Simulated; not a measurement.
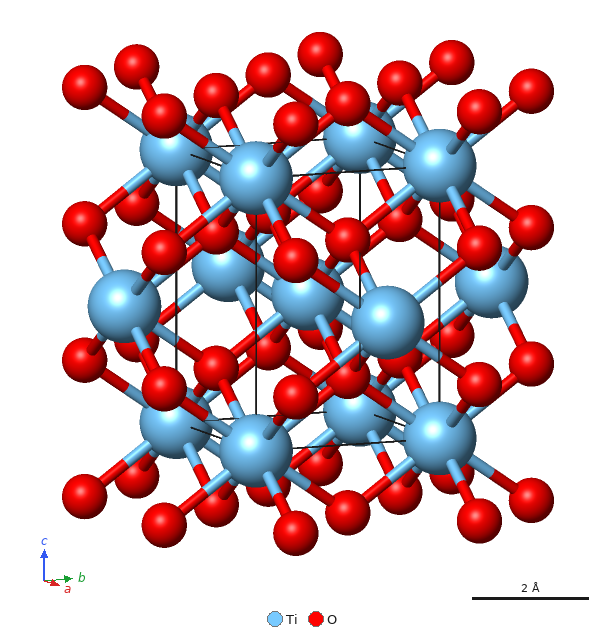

View slightly off an axis, drawn as a ball-and-stick model. One conventional unit cell is framed, with atoms on its boundary repeated. Bonded atoms from the next cells complete the picture.

TiO$_{2}$, space group I4/mmm (No. 139), a = 3.457 Å, b = 3.457 Å, c = 4.772 Å, α = 90.00°, β = 90.00°, γ = 90.00°. The model was built from a structure type filled with these elements by a generator (whether the compound takes this form wasn't checked). The cell was then strained or its atoms displaced on purpose. A calculation with the program used it as input.

This one geometry was computed with an electronic-structure code (DFT, plane waves, PAW) at three levels of theory: HSE06, r2SCAN and PBE. It was relaxed with r2SCAN and then strained.

**Which level gives the highest pressure at this volume, and what does that say about its equilibrium volume?**

Highest: PBE (-3.0 GPa), which points to the largest equilibrium volume. Lowest, with the smallest volume: HSE06 (-12.7 GPa). Levels within 0.5 GPa of each other can't be told apart.

**How does the band gap change with the level of theory?**

PBE: a gap of 0.87 eV, indirect; r2SCAN: a gap of 1.22 eV, indirect; HSE06: a gap of 2.32 eV, indirect.

**Collect the results in a table.**

| level | cutoff (eV) | k-mesh of the run's cell | gap (eV) | pressure (GPa) |
| --- | --- | --- | --- | --- |
| HSE06 | 420 | 6×6×6 | 2.32 | -12.7 |
| r2SCAN | 500 | 10×10×10 | 1.22 | -8.9 |
| PBE | 420 | 10×10×10 | 0.87 | -3.0 |

Gaps are taken on the k-mesh or band path of each run.

Wall times with 3 atoms in the input: PBE single point, 0.98 s; r2SCAN single point, 2.6 s; HSE06 single point, 19 s. They ran on 4 threads of Arm Neoverse V2. Launch command: `dft run input.yaml --threads 4 --pin off --max-ram 4608MiB --backend cpu --events-out ev --progress --plain --runs-dir out`. Each time covers all that its run computed. The hosts were shared, and the program was a development build.
